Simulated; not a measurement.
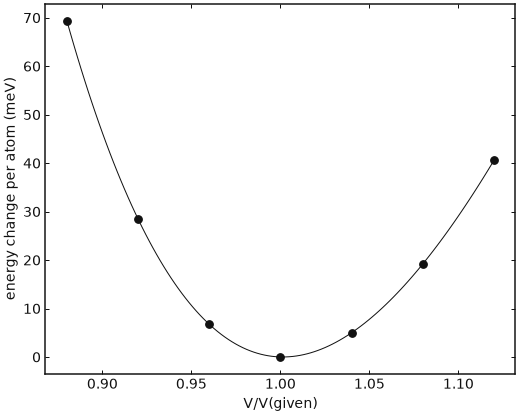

The plot gives the computed energy change per atom against V/V(given) for In, space group Fm-3m (No. 225).

Structure:
```xyz
1
Lattice="0.0000 2.3372 2.3372 2.3372 0.0000 2.3372 2.3372 2.3372 0.0000" Properties=species:S:1:pos:R:3 pbc="T T T"
In    0.0000    0.0000    0.0000
```

Calculation: plane-wave DFT, scalar-relativistic PAW made under PBE with cores redone for the functional, no dispersion; the given relaxed cell is scaled uniformly, energy at zero smearing counts from the unscaled cell, pressure at the given Fermi-Dirac smearing is positive in compression. Level: PBEsol, no spin polarisation.

```
       setting     value
   wave cutoff    420 eV
smearing width    0.1 eV
        k mesh  13×13×13
```

V(given) is 25.53 Å³/atom.

This calculation gives: equilibrium volume 25.57 Å³/atom and bulk modulus 45.5 GPa.

Now the level changes from PBEsol to revPBE, each curve being scaled from that level's own relaxed cell. Predict the effect.

The equilibrium volume rises from 25.57 to 28.36 Å³/atom (+11 %) and the bulk modulus falls from 45.5 to 32.1 GPa (−29 %).

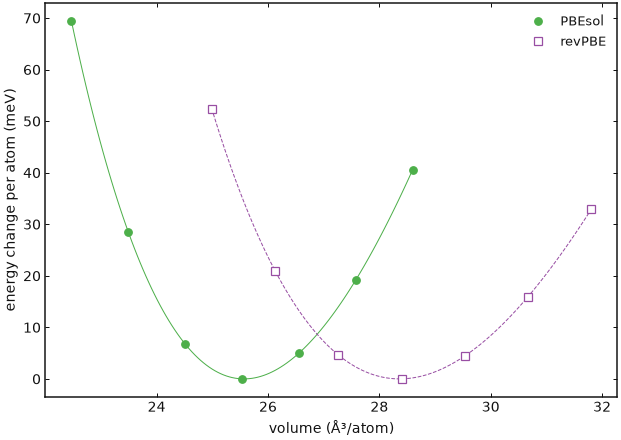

The two results together.

V0 and the bulk modulus come from third-order Birch–Murnaghan fits.

Wall-clock times: revPBE equation of state (7 runs), 0.7 to 0.96 s each on 2 threads (processor not recorded); PBEsol equation of state (7 runs), 0.83 to 1.2 s each on 2 threads of Arm Neoverse V1. This isn't a like-for-like benchmark. Some hosts were shared, and the program was a development build.
